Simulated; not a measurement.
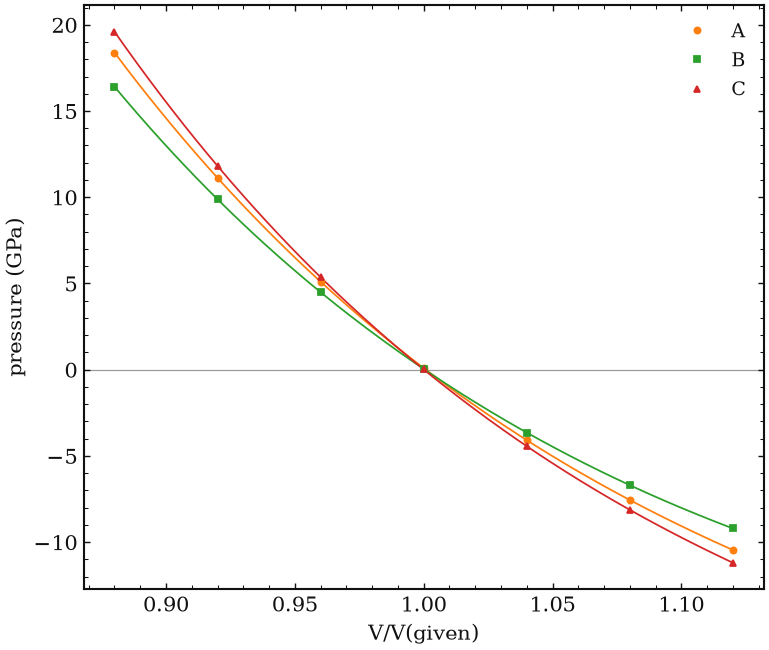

The plot gives the computed pressure against V/V(given), with one curve for each functional, for Hf (space group P6/mmm). The labels are replaced by letters. In alphabetical order the cases are: BLYP; LDA; PBEsol.

Calculation: plane-wave DFT, scalar-relativistic PAW made under PBE with cores redone for the functional, no dispersion; the given relaxed cell is scaled uniformly, energy at zero smearing counts from the unscaled cell, pressure at the given Fermi-Dirac smearing is positive in compression. All runs: no spin polarisation.

- wave cutoff: 420 eV
- smearing width: 0.1 eV

Which letter stands for which functional?

Answer. A: PBEsol; B: BLYP; C: LDA.

Time and hardware: 21 timed runs behind this took 3.8 to 9 s of wall time each (median 7.1 s), on 2 threads of Arm Neoverse V1 or Intel Xeon 6975P-C (Granite Rapids). Shared hosts; development build.
